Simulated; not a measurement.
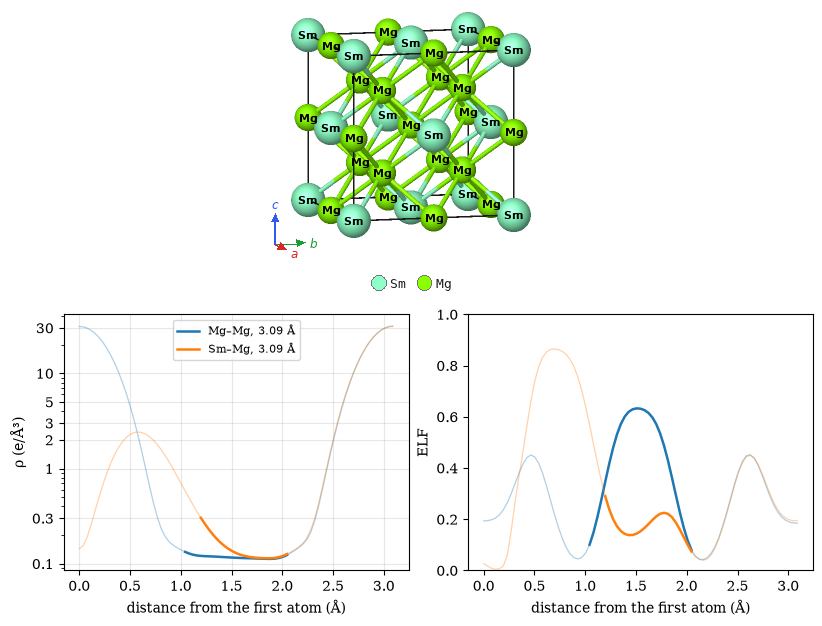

The picture shows: SmMg₃. Valence electron density and ELF along straight lines between neighbouring atoms. Thin, pale parts lie inside the atomic spheres. The structure is drawn too.

Space group Fm-3m; a generated structure, not necessarily the stable one; changed on purpose from its base cell (volume × 0.91); computed pressure about 5 GPa in this cell; computed without spin polarisation; no Hubbard U on the f states and no spin–orbit coupling.

Theory: DFT PBE, scalar-relativistic, plane waves, PAW; 4f electrons in the core of a trivalent norm-conserving potential.

The density is the valence pseudo-density of a pseudopotential calculation; it isn't the true density close to the nuclei.

**Compare the contacts.**

Mg–Mg (3.09 Å): the density is about 0.12 e/Å³ at the midpoint; the ELF peaks at about 0.65 between the atoms.
Sm–Mg (3.09 Å): ρ is about 0.13 e/Å³ halfway, with its minimum of 0.11 e/Å³ about 1.9 Å from Sm; the ELF is about 0.15 at the midpoint: no localised pair shows between them.

Time and hardware: a run of the PBE single point behind this (4 atoms in its input) took 2.6 s of wall time on one thread of AMD EPYC 9R45 (Zen 5), with a peak memory of 0.47 GiB. The host was shared with other jobs. The program was a development build.
